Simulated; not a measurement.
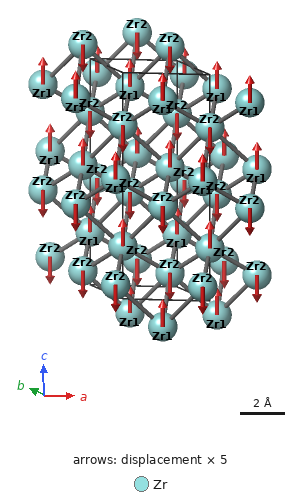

This is a relaxation of solid Zr (built on the Sb_166 type) (coarse preliminary run). The starting structure is drawn; red arrows show the displacements (the part carried along by the change of the cell is left out), 5 times their true length.

Style: ball-and-stick. Shown: the conventional cell (3 times the calculation's cell), slightly off an axis. Lengths and directions refer to the drawn axes.

Case: Sb type (R-3m, No. 166).

The calculation used DFT PBE, scalar-relativistic, plane waves, PAW. Settings: plane-wave cutoff 420 eV; k-point mesh 6 × 6 × 6; occupations gaussian; smearing width 0.1 eV; no spin polarisation; cell and atoms relaxed; force threshold 0.04 eV/Å; at most 70 steps.

Q: What did the optimiser do to the structure, and how much energy did it gain?

A: The largest moves relative to the cell, 0.26 Å, are those of Zr1 and Zr2. Zr1 goes along +c. The volume changes by −6.8 %, with a = b 4.038 → 3.181 Å (−21.2 %), c 10.545 → 15.837 Å (+50.2 %). Some distances before and after: Zr1–Zr1 4.038 → 3.181 Å, Zr1–Zr2 2.726 → 3.216 Å, Zr1–Zr2 (another image) 3.139 → 3.216 Å. Bond angles that change, for instance: Zr2–Zr1–Zr2 95.6° → 59.3°, Zr2–Zr1–Zr2 91.7° → 120.7°, Zr2–Zr1–Zr2 80.1° → 59.3°. The space group, which depends on the tolerance, stays R-3m (No. 166). The energy falls by 2.084 eV per cell of the calculation in 16 accepted moves (18 points after the start). Largest force component: 2.4 eV/Å at the start, 0.00012 eV/Å at the end. Pressure: −0.06 GPa at the start and 0.01 GPa at the end. The SCF was repeated twice at an unchanged geometry on a basis and grid sized afresh for the cell, which shifted the energy by 0.117 eV per cell of the calculation at most.

Time and hardware: the PBE cell relaxation behind this (2 atoms in its input) needed 34 s (wall time) on one thread (processor not recorded). The program was a development build.
